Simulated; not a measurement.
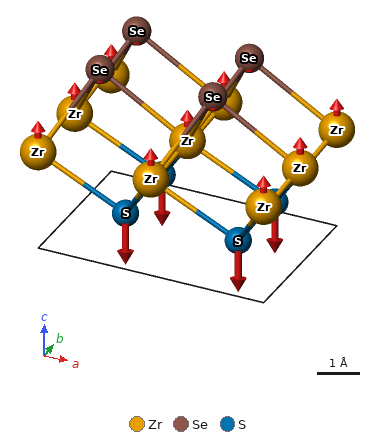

One vibrational mode of a free-standing layer of ZrSeS (a generated structure) at the zone centre. The red arrows are the displacements of the atoms (eigenvector over the root of the mass), of arbitrary overall length and sign. The picture is a ball-and-stick view of the 2 × 2 repeat of the cell, outlined in the plane, without the vacuum, seen slightly off an axis.

All numbers below come from DFT PBE, scalar-relativistic, plane waves, PAW.

Input file:
```yaml
crystal:
  lattice:
    - [3.7418206719, 0.0, 0.0]
    - [-1.8709103359, 3.2405117583, 0.0]
    - [0.0, 0.0, 29.7855742]
  atoms:
    - { symbol: Zr, position: [0.0, 0.0, 0.2815595361] }
    - { symbol: Se, position: [0.3333333333, 0.6666666667, 0.3365666933] }
    - { symbol: S, position: [0.6666666667, 0.3333333333, 0.2349713066] }
  periodic: [true, true, false]
basis:
  ecutwfc: 420
kpoints:
  mp_grid: { grid: [9, 9, 1] }
hamiltonian:
  xc: pbe
scf:
  occupations: { method: fixed }
output:
  eigenvalues: true
phonons:
  method: dfpt
  eigenvectors: true
```

Run as
```bash
dft run input.yaml --threads 1 --pin off --max-ram 2048MiB --backend cpu --events-out ev --progress --plain --runs-dir out
```

Frequencies are those without the non-analytic (LO–TO) term.

Q: Describe the mode and give its frequency.

A: This is the A₁ mode at 38.5 meV, the highest optical level, infrared- and Raman-active by symmetry. The S and Se sublattices move against the Zr sublattice, along c of the drawn cell; the kinetic energy is shared as S 66 %, Zr 33 %, Se 1 %.

The PBE phonon run behind this took 3.1 min of wall time on one thread of Arm Neoverse V1, with a peak memory of 1.1 GiB. The host was shared, so the time is rough. The program was a development build.
